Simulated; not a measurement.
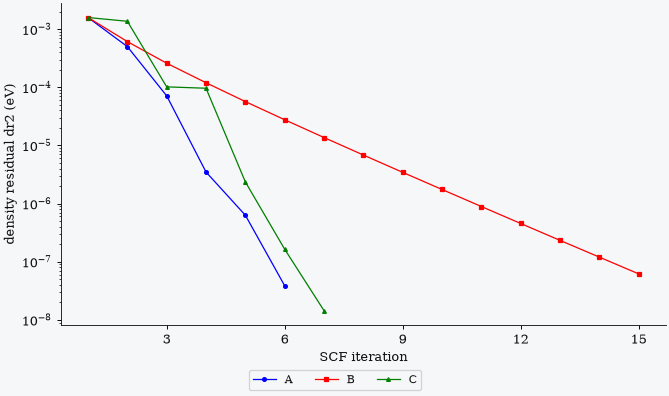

Several SCF runs on one cell, each with SCF settings of its own.
The run: BeBr₂ (P1, 9 atoms in the cell), by DFT, PBE, PAW, plane waves, scalar-relativistic; cutoff 420 eV, 4×4×3 k-mesh, Fermi–Dirac smearing of 0.02 eV.
All start from atomic densities corrected by a trained network.

A: default SCF settings
B: linear mixing, beta 0.3, no preconditioner
C: Broyden, beta 0.9, history 8, no preconditioner

> Which runs converged, and in how many iterations?

Run A converged in 6 iterations. Run C converged in 7 iterations. Run B converged in 15 iterations.

The converged runs agree in energy within 1 meV per atom.

Time and hardware: 3 timed runs behind this (inputs of 9 atoms) needed 4.8 to 7.6 s of wall time each, on 2 threads of Intel Xeon 6975P-C (Granite Rapids). The hosts were shared, and the program was a development build.
